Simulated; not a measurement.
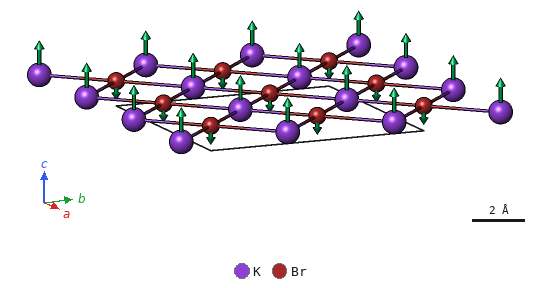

The lowest optical mode of a free-standing layer of KBr (a generated structure), space group P4/mmm (No. 123), at the zone centre. The green arrows give the relative displacements of the atoms. The picture is a ball-and-stick view of the 2 × 2 repeat of the cell, outlined in the plane, without the vacuum, seen slightly off an axis.

All numbers below come from DFT PBE, scalar-relativistic, plane waves, PAW.

Input file:
```yaml
crystal:
  lattice:
    - [4.5668949718, 0.0, 0.0]
    - [0.0, 4.5668949718, 0.0]
    - [0.0, 0.0, 26.3069184]
  atoms:
    - { symbol: K, position: [0.5, 0.5, 0.3041112694] }
    - { symbol: Br, position: [0.0, 0.0, 0.304093757] }
  periodic: [true, true, false]
basis:
  ecutwfc: 420
kpoints:
  mp_grid: { grid: [6, 6, 1] }
hamiltonian:
  xc: pbe
scf:
  occupations: { method: fixed }
output:
  eigenvalues: true
phonons:
  method: dfpt
  eigenvectors: true
  qmesh: [3, 3, 1]
  temperatures: { t_max: 1000, t_step: 100 }
  qpath:
    path:
      - [[0.0, 0.0, 0.0], [0.0, 0.5, 0.0], [0.5, 0.5, 0.0], [0.0, 0.0, 0.0], [0.0, 0.0, 0.5], [0.0, 0.5, 0.5], [0.5, 0.5, 0.5], [0.0, 0.0, 0.5]]
      - [[0.0, 0.5, 0.0], [0.0, 0.5, 0.5]]
      - [[0.5, 0.5, 0.0], [0.5, 0.5, 0.5]]
    npoints: 8
```

Run as
```bash
dft run input.yaml --threads 1 --pin off --max-ram 2048MiB --backend cpu --events-out ev --progress --plain --runs-dir out
```

Frequencies are those without the non-analytic (LO–TO) term.

Is the structure stable against all modes at this point?

Yes: this softest mode has a real frequency, and so have all others here. That speaks for this wave vector alone: the rest of the zone isn't judged here. This is the A₂u mode at 76 cm⁻¹, the lowest optical level, infrared-active by symmetry. The K sublattice moves against the Br sublattice, along c of the drawn cell; the Br–K bond lengths don't change to first order, so for these it is a bending, tilting or sliding motion; the kinetic energy is shared as K 67 %, Br 33 %.

Run time: the PBE phonon run behind this took 3.6 min of wall time on one thread of Intel Xeon at 2.6 GHz (Ice Lake), with a peak memory of 1.3 GiB. The host was shared with other jobs. The program was a development build.
